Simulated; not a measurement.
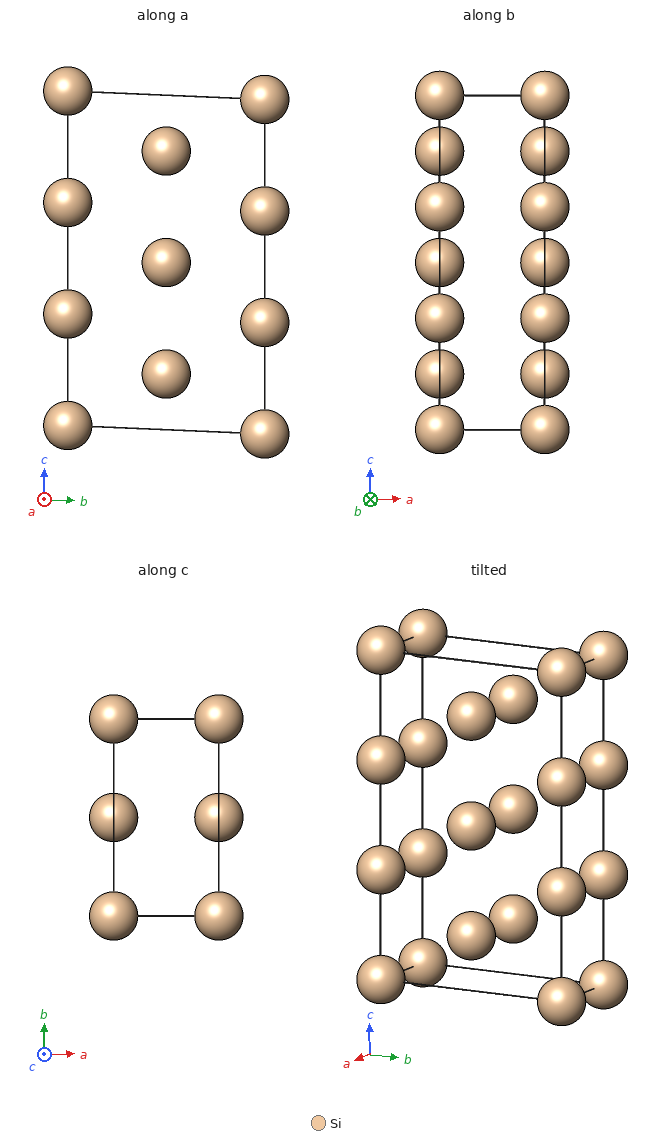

This spheres-only model is shown along the a axis, along the b axis, along the c axis and slightly off an axis. The box is the unit cell; atoms on or close to its faces, edges and corners are drawn wherever they repeat.

Lattice parameters: a = 2.479 Å, b = 4.645 Å, c = 7.879 Å, α = 92.46°, β = 90.00°, γ = 90.00°. Put a along x and b in the xy plane.

Reconstruct the structure as a POSCAR file.

```
Si
1.0
     2.479    0.000    0.000
     0.000    4.645    0.000
     0.000   -0.339    7.872
Si
6
Direct
  0.0000 0.0000 0.0000
  0.9999 0.5000 0.4998
  0.0000 0.0000 0.3333
  0.0000 0.5000 0.8331
  0.0000 0.5001 0.1665
  0.0000 0.0000 0.6666
```

The cell started as a textbook structure type filled with this element (whether it is the usual form wasn't checked). A relaxation with the program, DFT PBE, scalar-relativistic, plane waves, PAW gave the geometry drawn.

The PBE cell relaxation behind this (6 atoms in its input) needed 5.3 min on one thread (processor not recorded). The program was a development build.
